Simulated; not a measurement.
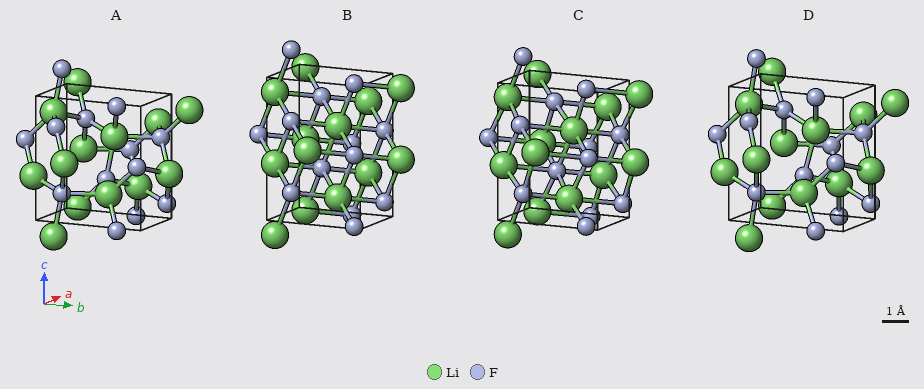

4 geometries from one relaxation of a crystal of LiF (a generated structure, set up in P2_12_12_1) (coarse preliminary run), in shuffled order. The picture is a ball-and-stick view of the cell of the calculation, seen from a free direction.

Level of theory: DFT PBE, scalar-relativistic, plane waves, PAW. Set-up: plane-wave cutoff 420 eV; k-point mesh 6 × 4 × 4; occupations gaussian; smearing width 0.1 eV; no spin polarisation; cell and atoms relaxed; force threshold 0.04 eV/Å; at most 70 steps.

### Order the frames from highest to lowest energy.

A, D, C, B. They are steps 0, 3, 6, 14, at +210 meV per atom, +87.4 meV per atom, +27.5 meV per atom relative to the last. The largest moves relative to the cell, 0.46 Å, are those of Li and F atoms. Largest moves by element: Li 0.46 Å, F 0.46 Å. Cell: a 2.715 → 2.869 Å (+5.7 %), b 4.601 → 4.090 Å (−11.1 %), c 4.981 → 5.729 Å (+15.0 %). Volume +8.0 %. Near-neighbour distances that change, for instance: F–Li 2.943 → 2.045 Å, F–Li 2.546 → 2.027 Å, F–Li 1.724 → 2.027 Å, F–Li 1.755 → 2.027 Å. New near contacts form: F–Li (2.55 → 2.03 Å), F–Li (2.94 → 2.05 Å). Bond angles that change, for instance: Li–F–Li 143.1° → 180.0°, F–Li–F 143.1° → 180.0°, F–Li–F 125.6° → 90.0°. The space group (tolerance 0.01 Å) goes from P2_12_12_1 (No. 19) to I4/mmm (No. 139). Over 11 accepted moves (14 points after the start) the energy falls by 210 meV per atom. The largest force component goes from 0.33 to 0.00036 eV/Å. The pressure goes from 24.02 to 0.10 GPa. The line search rejected the trial step at point 9 of the run, counted from 0. The SCF was repeated twice at an unchanged geometry on a basis and grid sized afresh for the cell, which shifted the energy by 14.0 meV per atom at most. Cost: 93 s on 1 thread of Arm Neoverse V1, on a shared host, peak memory 0.31 GiB.
